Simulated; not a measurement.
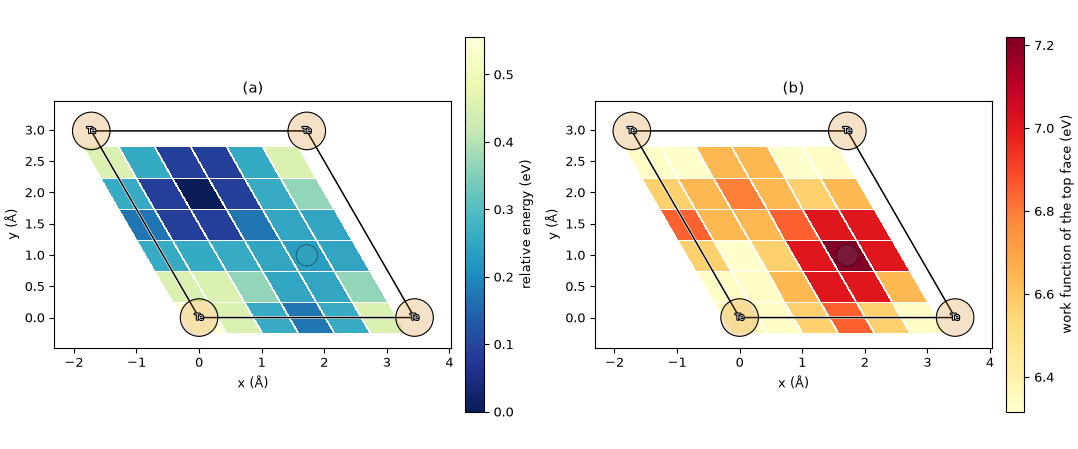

Cl on a two-dimensional sheet of Te₂Mo of the 1T type (3 atoms of substrate and one adsorbate in a 1 × 1 cell). 
- Cl is moved over the surface cell; relaxed at each place: the height of the adsorbate's atoms; substrate rigid; the origin of the map has the adsorbate above Te2.
- Places are given modulo a cell vector. The map is drawn in real space over the plane of the surface.
- Grid: 6 × 6 points; 10 points were computed and 26 follow by symmetry.
- Energies are in eV, from the lowest grid point.
- The magnetic moment jumps between some neighbouring points. With one adsorbate in each 1 × 1 cell, its nearest image is 3.4 Å away, so neighbouring adsorbates interact.
- These are results of DFT PBE+D3(BJ), scalar-relativistic, plane waves, PAW, not measurements. Settings: cutoff 420 eV, k-mesh 9×9×1, gaussian smearing 0.1 eV, spin-polarised.

Panel (a) is the energy; panel (b) is the computed work function of the top face, in eV.

The picture shows one coloured cell a grid point, labelled circles for the atoms of the top layer and small ones for the second layer, the outline of one cell of the plane.

How does the work function of the top face vary over the map, and what is it at the lowest grid point?

Answer. It runs from 6.32 eV at (1/6, 2/6) of the cell vectors [nearest 1 Te at 2.48 Å] to 7.22 eV at a threefold hollow over a second-layer Mo atom, (4/6, 2/6) of the cell vectors. At the lowest grid point, a threefold hollow over a third-layer Te atom, (2/6, 4/6) of the cell vectors, it is 6.79 eV.

```csv
"second ↓, first →",0/6,1/6,2/6,3/6,4/6,5/6
5/6,6.34,6.32,6.64,6.64,6.32,6.34
4/6,6.57,6.64,6.79,6.64,6.57,6.64
3/6,6.85,6.64,6.64,6.85,7.00,7.00
2/6,6.57,6.32,6.57,7.00,7.22,7.00
1/6,6.34,6.34,6.64,7.00,7.00,6.64
0/6,6.35,6.34,6.57,6.85,6.57,6.34
```

PAW datasets: the set soft_1.

Timing: a run of the calculation behind this (4 atoms in its input) needed 4 min on 2 threads of AMD EPYC 9R45 (Zen 5). The command was `dft run input.yaml --threads 2 --pin off --max-ram 6144MiB --backend cpu --events-out ev --progress --plain --runs-dir out`. The host was shared, and the program was a development build.
